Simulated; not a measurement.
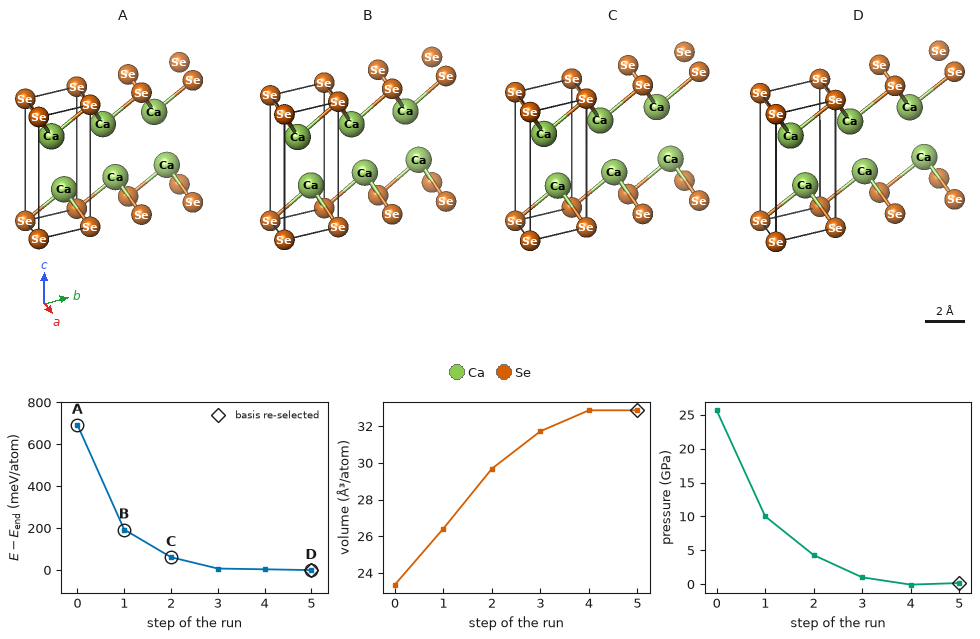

Frames of a relaxation of solid Ca2Se (a generated structure, set up in P-3m1) (coarse preliminary run), marked on the history of the run. A ball-and-stick model of the cell of the calculation, repeated 1 × 3 × 1 with one cell outlined, seen slightly off an axis.

All numbers below come from DFT PBE, scalar-relativistic, plane waves, PAW.

Input
```yaml
crystal:
  lattice:
    - [3.52171303, 0.0, 0.0]
    - [-1.76085651, 3.04989295, 0.0]
    - [0.0, 0.0, 6.52651204]
  atoms:
    - { symbol: Ca, position: [0.66666667, 0.33333333, 0.75872904] }
    - { symbol: Ca, position: [0.33333333, 0.66666667, 0.24127096] }
    - { symbol: Se, position: [0.0, 0.0, 0.0] }
basis:
  ecutwfc: 420
kpoints:
  mp_grid: { grid: [6, 6, 4] }
hamiltonian:
  xc: pbe
scf:
  occupations: { method: gaussian, width: 0.1 }
  lower_state_search: "off"
output:
  forces: true
  stress: true
  eigenvalues: true
relax:
  adjacent_minimum: "off"
  f_tol: 0.04
  max_steps: 70
  cell: { stress_tol: 0.4 }
```

Command:
```bash
dft run input.yaml --threads 1 --pin off --max-ram 2560MiB --backend cpu --events-out ev --progress --plain --runs-dir out
```

Question: Describe the path.

Answer: The energy falls by 693 meV per atom in 4 accepted moves (5 points after the start). The largest force component goes from 3 to 0.026 eV/Å. Pressure: 25.66 GPa at the start and 0.18 GPa at the end. At 1 point the geometry stayed and the basis and grid were re-selected for the new cell (energy shift of 3.8 meV per atom at most each time). The largest moves relative to the cell, 0.12 Å, are those of Ca1 and Ca2. Ca1 goes along −c. Se stays in place. The drawn cell changes as follows: a = b 3.522 → 4.083 Å (+15.9 %), c 6.527 → 6.830 Å (+4.7 %); the volume changes by +40.7 %. Near-neighbour distances that change, for instance: Ca1–Se3 2.572 → 2.948 Å. The space group stays P-3m1 (No. 164). Energy changes below include the shifts from bases selected anew. From step 0 to 1: Ca atoms move most (0.16 Å), volume +13.1 %, energy −500 meV per atom. From step 1 to 2: Ca atoms move most (0.06 Å), volume +12.4 %, energy −132 meV per atom. From step 2 to 5: Ca atoms move most (0.02 Å), volume +10.7 %, energy −61.6 meV per atom.

Timing: the PBE cell relaxation behind this (3 atoms in its input) took 11 s of wall time on one thread of Intel Xeon Platinum 8488C (Sapphire Rapids), with a peak memory of 0.42 GiB. The host was shared with other jobs. The program was a development build.
